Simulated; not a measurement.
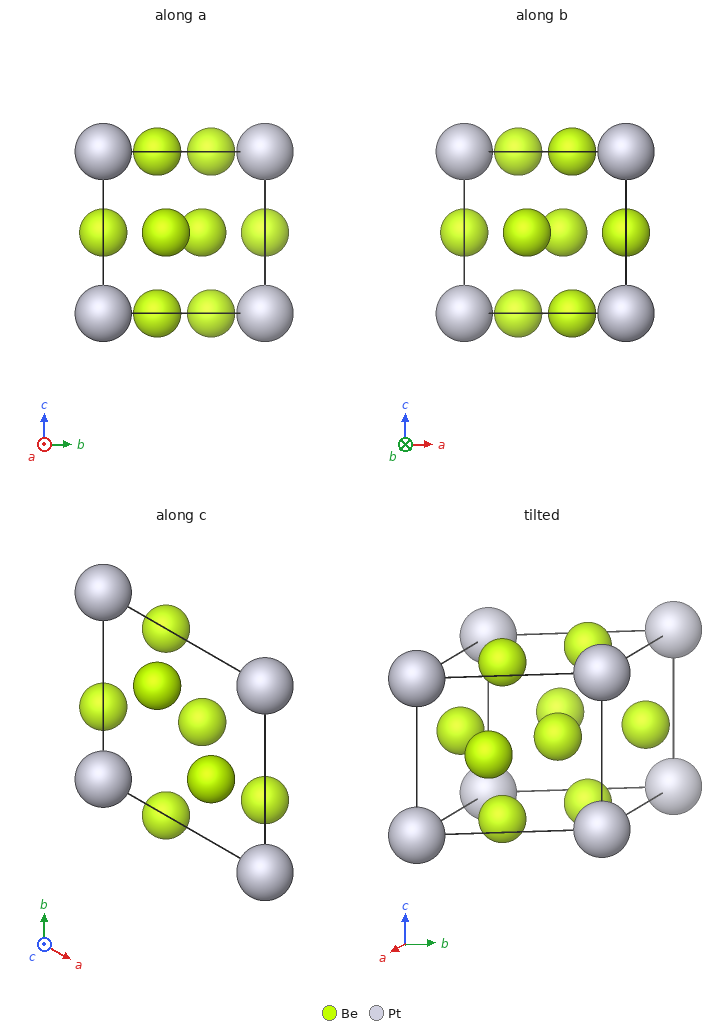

A spheres-only rendering, viewed along the a axis, along the b axis, along the c axis and slightly off an axis. One conventional unit cell is framed, with atoms on its boundary repeated.

Lattice parameters: a = 4.1961 Å, b = 4.1961 Å, c = 3.6364 Å, α = 90.000°, β = 90.000°, γ = 120.000°.

**Convert the drawing into a CIF with its space group and independent sites, with free fractional coordinates to two decimals.**

```cif
data_structure
_symmetry_space_group_name_H-M 'P -6 2 m'
_symmetry_Int_Tables_number 189
_cell_length_a 4.1961
_cell_length_b 4.1961
_cell_length_c 3.6364
_cell_angle_alpha 90.000
_cell_angle_beta 90.000
_cell_angle_gamma 120.000
_cell_volume 55.45
loop_
_atom_site_label
_atom_site_type_symbol
_atom_site_symmetry_multiplicity
_atom_site_Wyckoff_symbol
_atom_site_fract_x
_atom_site_fract_y
_atom_site_fract_z
_atom_site_occupancy
Be1 Be 2 c 0.3333 0.6667 0.00 1
Be2 Be 3 g 0.39 0.00 0.50 1
Pt1 Pt 1 a 0.00 0.00 0.00 1
```

The structure comes from a textbook structure type filled with these elements (whether it is the usual form wasn't checked). Relaxation method: DFT PBE, scalar-relativistic, plane waves, PAW.

Timing: the PBE cell relaxation behind this (6 atoms in its input) took 1.9 min of wall time on one thread of Arm Neoverse V1, with a peak memory of 0.42 GiB. Launch command: `dft run input.yaml --threads 1 --pin off --max-ram 2560MiB --backend cpu --events-out ev --progress --plain --runs-dir out`. The host was shared with other jobs. The program was a development build.
